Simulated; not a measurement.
# A series of single points on ThSb

System: ThSb (2 atoms in the cell).
Method: DFT HSE06, scalar-relativistic, plane waves, PAW, no spin polarisation.

The 6 runs differ only in the geometry, by an even scaling of the cell at fixed fractional positions.

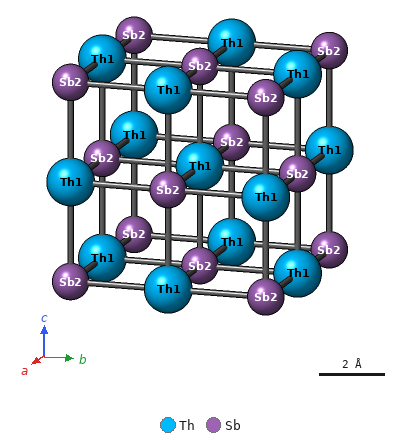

Figure 1. The structure of run 4 (ball-and-stick view of the cell 4 times as large as that of the calculation, set on its symmetry axes, seen slightly off an axis; atoms are numbered from 1 in the order of the input).

### Input of run 4
```yaml
crystal:
  lattice:
    - [0.0, 3.1768288095, 3.1768288095]
    - [3.1768288095, 0.0, 3.1768288095]
    - [3.1768288095, 3.1768288095, 0.0]
  atoms:
    - { symbol: Th, position: [0.5, 0.5, 0.5] }
    - { symbol: Sb, position: [0.0, 0.0, 0.0] }
basis:
  ecutwfc: 420
  ecutrho_ratio: 4
kpoints:
  mp_grid: { grid: [6, 6, 6] }
hamiltonian:
  xc: hse06
scf:
  occupations: { method: gaussian, width: 0.05 }
output:
  forces: true
  stress: true
  eigenvalues: true
```

Command:
```bash
dft run input.yaml --threads 4 --pin off --max-ram 8192MiB --backend cpu --events-out ev --progress --plain --runs-dir out
```

Lattice vectors (Å) and fractional positions of run 4:
```
   0.000000    3.176829    3.176829
   3.176829    0.000000    3.176829
   3.176829    3.176829    0.000000
Th  0.500000  0.500000  0.500000
Sb  0.000000  0.000000  0.000000
```

Run 3 differs from it as follows:
```diff
-    - [0.0, 3.1768288095, 3.1768288095]
-    - [3.1768288095, 0.0, 3.1768288095]
-    - [3.1768288095, 3.1768288095, 0.0]
+    - [0.0, 3.1701816934, 3.1701816934]
+    - [3.1701816934, 0.0, 3.1701816934]
+    - [3.1701816934, 3.1701816934, 0.0]
```

### Results, with one run withheld

```csv
run,volume per atom (Å³),"free energy per atom, from the lowest run given (meV)",pressure (GPa)
1,30.586,14.52,3.89
2,31.223,3.22,1.84
3,31.860,?,?
4,32.061,0.00,−0.54
5,32.325,1.46,−1.22
6,32.498,3.01,−1.66
```

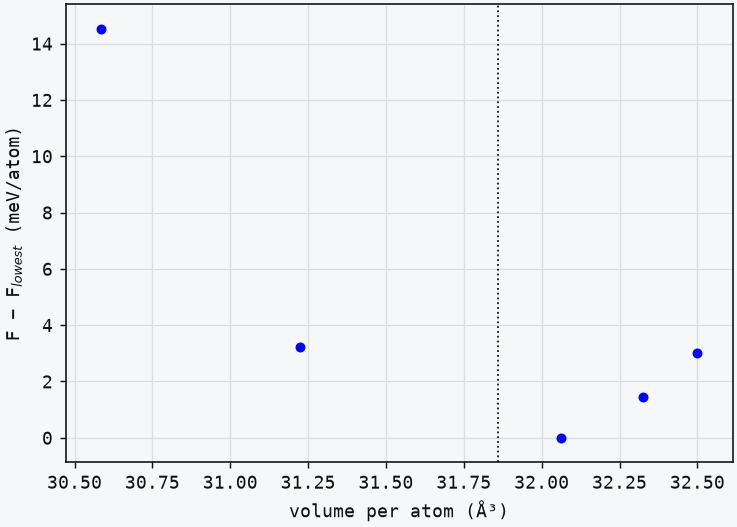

Figure 2. Free energy per atom of the runs given; the dotted line marks run 3.

Estimate the energy of run 3 from the others.

A cubic polynomial in V^(−2/3) (the Birch–Murnaghan form), fitted to the 5 runs given, misses them by under 0.01 meV per atom. With x = V^(−2/3) − 0.09979 Å⁻², it reads F = −0.18773 + 1113.1 x + 1.9677e+06 x² + 6.1806e+06 x³ (meV per atom). At run 3 it gives −0.35 meV per atom, and the run itself gives −0.35. The slope of the fit gives a pressure −dF/dV of 0.00 GPa there, and the run prints 0.00 GPa. The fit has its minimum at 31.858 Å³ per atom, where V d²F/dV² gives 86.9 GPa: the bulk modulus at this level, since symmetry fixes the shape and the positions.

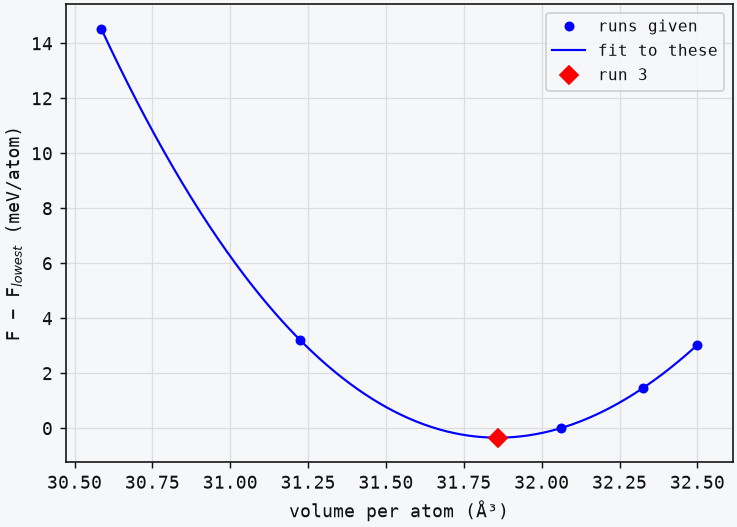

Figure 3. The fit and the withheld run.

### Output, shortened to warnings, some set-up lines, iterations and results (run 3)
```
Warning: output.stress: scf.convergence.dr2_threshold = 1e-7 eV (the SCF's general default) is looser than the 2e-10 eV advised for a printed stress (1e-10 eV for each atom of the cell: 2). What an SCF threshold leaves in a stress goes as its square root, and in the free energy as the threshold itself, and one threshold admits the most on a small cell: of the crystals measured, under no hybrid …
Warning: output.stress: scf.exx.energy_threshold = 1e-6 eV is looser than the 2e-8 eV advised for a stress under a hybrid functional (1e-8 eV for each atom of the cell: 2). Every SCF of the exchange loop can meet its threshold on dr2 while the loop round them stops early: no threshold on dr2 bounds what that leaves in the stress. Set scf.exx.energy_threshold to 2e-8 eV or tighter. The threshold …
Basis set: ecut = 420 eV, 1243 PW (Γ), exchange–correlation on 60×60×60 points (8 copies of the dense FFT grid, shifted against one another)
Symmetry: 48 space group operations
k-points: 16 of 216
Initial density: superposition of atomic densities (neutral atoms: chi_scale 0, normalization atom), corrected by the library's trained network
[...]
SCF iter   1: F=—  HF=-19719.971296 eV  |F-HF|=—  |Δ(HF+E_count)|=         —  Δρ=1.27e-3  dr2=1.56e-3  ethr=1.77e-3  ⟨swp⟩=6.1  Hψ=1318  notcnv=0
SCF iter   2: F=—  HF=-19719.974093 eV  |F-HF|=—  |Δ(HF+E_count)|=   2.80e-3  Δρ=6.72e-4  dr2=3.57e-4  ethr=5.79e-6  ⟨swp⟩=6.0  Hψ=1130  notcnv=0  defer=1
SCF iter   3: F=—  HF=-19719.974029 eV  |F-HF|=—  |Δ(HF+E_count)|=   6.43e-5  Δρ=3.53e-4  dr2=2.35e-5  ethr=9.12e-8  ⟨swp⟩=4.2  Hψ=1299  notcnv=0  defer=1
SCF iter   4: F=—  HF=-19719.974070 eV  |F-HF|=—  |Δ(HF+E_count)|=   4.15e-5  Δρ=6.45e-5  dr2=2.10e-6  ethr=8.69e-8  ⟨swp⟩=3.8  Hψ=666  notcnv=0  defer=1
SCF iter   5: F=—  HF=-19719.974070 eV  |F-HF|=—  |Δ(HF+E_count)|=   5.70e-7  Δρ=3.10e-5  dr2=5.15e-7  ethr=7.79e-9  ⟨swp⟩=4.8  Hψ=618  notcnv=0  defer=1
[... 13 lines ...]
SCF iter   1: F=—  HF=-19726.880375 eV  |F-HF|=—  |Δ(HF+E_count)|=         —  Δρ=4.35e-5  dr2=2.89e-6  ethr=7.11e-7  ⟨swp⟩=8.8  Hψ=923  notcnv=0
SCF iter   2: F=—  HF=-19726.880375 eV  |F-HF|=—  |Δ(HF+E_count)|=   4.28e-7  Δρ=1.78e-5  dr2=2.83e-7  ethr=8.28e-9  ⟨swp⟩=4.4  Hψ=698  notcnv=0
SCF iter   3: F=—  HF=-19726.880376 eV  |F-HF|=—  |Δ(HF+E_count)|=   7.78e-7  Δρ=4.99e-6  dr2=2.30e-8  ethr=5.34e-10  ⟨swp⟩=6.1  Hψ=1069  notcnv=0  defer=21
SCF iter   4: F=-19726.880376 eV  HF=-19726.880376 eV  |F-HF|=1.89e-10  |Δ(HF+E_count)|=   1.03e-8  Δρ=1.03e-6  dr2=1.80e-9  ethr=7.92e-11  ⟨swp⟩=5.1  Hψ=906  notcnv=0  …
SCF 3 converged in 4 iterations: F = -19726.880376 eV  dr2 = 1.80e-9
  Residual-converged pass: ⟨swp⟩=3.3  Hψ=684  notcnv=0  max |occ|·‖R‖ = 2.4e-6 eV (tolerance 2.4e-6 eV)  dr2=1.83e-9  dr2_onsite=1.07e-10  max |Δocc| = 6.4e-14
hybrid outer 2: dexx = +9.466e-7 eV, tail = 7.97e-9 eV, Δε = 3.62e-3 eV (about 6.91e-5 eV left of the loop's levels)
hybrid SCF converged: 2 outer / 11 inner (+9 warm-up), last move |dexx| = 9.47e-7 eV, tail = 7.97e-9 eV
Stability not checked: this state was not tested for a lower state beside it, because the functional holds exact exchange (a hybrid, or Hartree-Fock), whose exchange loop this test does not read (fock_operator; see scf.lower_state_search)
Free energy (F): -19726.880376 eV
Frozen-core exchange: fock
Harris-Foulkes:  -19726.880376 eV  (|F-HF|=1.89e-10)
Internal energy: -19726.879543 eV  (E = F + TS)
E sigma→0 (E₀):  -19726.879960 eV
Entropy (-TS):   -0.000832 eV (-0.416 meV/atom)
Fermi energy:    13.069076 eV
--- Per-component energies (eV) ---
  E_band       = -211.043085
  E_kinetic    = 431.315345
  E_local      = -2003.093514  (includes V_loc(G=0)·N_el)
  E_nonlocal   = 518.173530
  E_hartree    = 853.432736
  E_xc         = -419.411629
  E_vxc        = -220.687660  (∫ρ·V_xc dr)
  E_exx        = -63.220588  (= α·E_x^exact, valence–valence)
  E_paw        = -16677.222897  (= ΣΔE_a)
  E_vpaw       = -517.175619  (= ΣTr[D̂ρ^β])
  E_aug_tail   = -0.000002  (compensation charges beyond the density's cutoff)
  E_ewald      = -2366.627723
  E_core_change = -0.224802  (= ΣΔE_core)
  E_smearing   = -0.000832  (= −TS)
  E_closure    = 0.000001  (closes the sum)
  Σ components = -19726.880376   (vs F -19726.880376, Δ=3.64e-12)
--- Forces (eV/Å), atoms counted from 1 ---
  atom   1  Th     0.00000000    -0.00000000    -0.00000000
  atom   2  Sb    -0.00000000     0.00000000    -0.00000000
  max |Σ_I F_I| component: 1.02e-30 eV/Å
--- Stress (GPa, compression-positive) ---
       -0.000803       0.000000       0.000000
       -0.000000      -0.000803       0.000000
        0.000000      -0.000000      -0.000803
  P = ⅓ Tr σ = -0.0008 GPa (-0.008 kbar)
```

The program warns: the exchange loop's threshold is looser than advised for the stress; the SCF threshold is looser than advised for the printed stress. Spin–orbit coupling is left out, which matters for Th.

Timing: 6 timed runs behind this (HSE06 single point; inputs of 2 atoms) needed 33 to 45 s of wall time each (median 40 s), on 4 threads of Intel Xeon Platinum 8259CL (Skylake/Cascade Lake). The hosts were shared with other jobs. The program was a development build.
